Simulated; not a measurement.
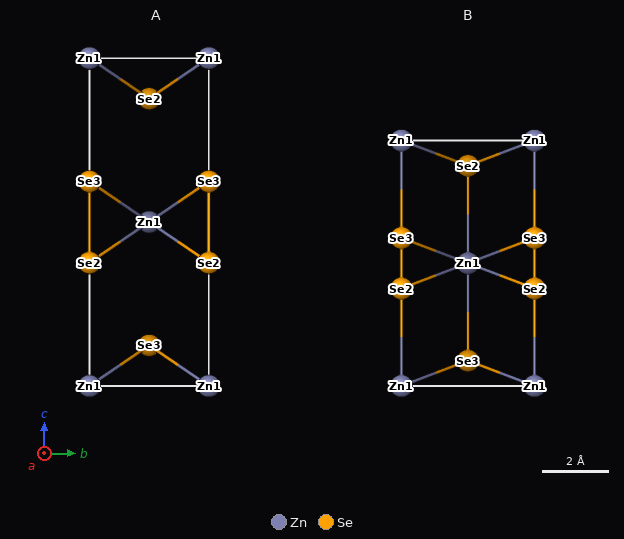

Two geometries of crystalline ZnSe2 (a generated structure, set up in I4/mmm) (coarse preliminary run), drawn at one scale. One is the start of a relaxation, the other its converged end. The picture is a ball-and-stick view of the conventional cell (2 times the calculation's cell), seen along the a axis. Lengths and directions refer to the drawn axes.

Theory: DFT PBE, scalar-relativistic, plane waves, PAW. Set-up: plane-wave cutoff 420 eV; k-point mesh 6 × 6 × 6; occupations gaussian; smearing width 0.1 eV; no spin polarisation; cell and atoms relaxed; force threshold 0.04 eV/Å; at most 70 steps.

### Which one is relaxed?

Structure A is the relaxed one. The energy falls by 5142 meV per atom in 10 accepted moves (12 points after the start). The largest force component goes from 61 to 0.027 eV/Å. Pressure: 90.70 GPa at the start and −0.04 GPa at the end. At 2 points the geometry stayed and the basis and grid were re-selected for the new cell (energy shift of 17.3 meV per atom at most each time). The largest moves relative to the cell, 0.21 Å, are those of Se2 and Se3. Se3 goes along +c. Zn stays in place. Cell: a = b 4.034 → 3.618 Å (−10.3 %), c 7.443 → 9.942 Å (+33.6 %). Volume +7.4 %. Some distances before and after: Se2–Se3 1.533 → 2.464 Å, Zn1–Se2 2.955 → 3.739 Å, Zn1–Se2 (another image) 2.954 → 2.840 Å. Among the angles between lasting bonds that change: Zn1–Se2–Zn1 149.9° → 128.6°, Zn1–Se2–Se3 75.0° → 64.3°, Zn1–Se2–Zn1 86.1° → 79.2°. The space group stays I4/mmm (No. 139). Cost: 51 s on 1 thread of Intel(R) Xeon(R) Processor @ 2.70GHz (shared host), peak memory 0.43 GiB.
